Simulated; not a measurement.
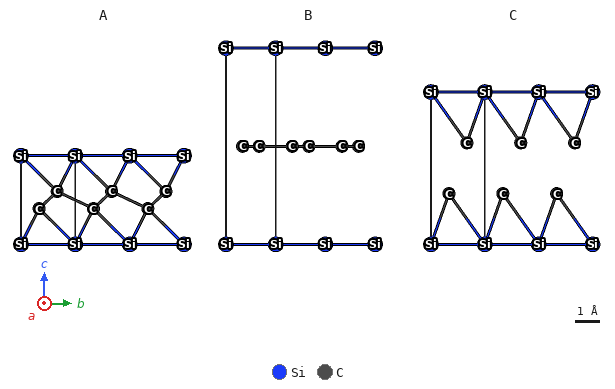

3 geometries from one relaxation of a crystal of SiC2 (a generated structure, set up in P-3m1) (coarse preliminary run), in shuffled order. A ball-and-stick model of the cell of the calculation, repeated 1 × 3 × 1 with one cell outlined, seen along the a axis.

Computed with DFT PBE, scalar-relativistic, plane waves, PAW. Settings: plane-wave cutoff 420 eV; k-point mesh 6 × 6 × 4; occupations gaussian; smearing width 0.1 eV; no spin polarisation; cell and atoms relaxed; force threshold 0.04 eV/Å; at most 70 steps.

**Put them in the order of the run, from the start to the converged end.**

C, A, B. They are steps 0, 17, 36, at +10.011 eV per cell of the calculation, +4.178 eV per cell of the calculation relative to the last. After 33 accepted moves (36 points after the start) the energy has fallen by 10.011 eV per cell of the calculation. The largest force component goes from 0.18 to 0.00086 eV/Å. The pressure goes from −20.29 to 0.07 GPa. The SCF was repeated 3 times at an unchanged geometry on a basis and grid sized afresh for the cell, which shifted the energy by 16.4 meV per cell of the calculation at most. The largest moves relative to the cell, 1.41 Å, are those of C atoms. Si stays in place. Cell: a = b 2.680 → 2.474 Å (−7.7 %), c 6.564 → 8.454 Å (+28.8 %). Volume +9.7 %. Among the contacts that change: C–Si 2.680 → 4.462 Å, C–C 2.680 → 1.428 Å, Si–Si 2.680 → 2.474 Å. New near contacts form: C–C (2.68 → 1.43 Å). The space group (tolerance 0.01 Å) goes from P-3m1 (No. 164) to P6/mmm (No. 191).

Run time: the PBE cell relaxation behind this (3 atoms in its input) took 17 s on one thread of Intel Xeon 6975P-C (Granite Rapids), with a peak memory of 0.32 GiB. Command: `dft run input.yaml --threads 1 --pin off --max-ram 2560MiB --backend cpu --events-out ev --progress --plain --runs-dir out`. The host was shared, so the time is rough. The program was a development build.
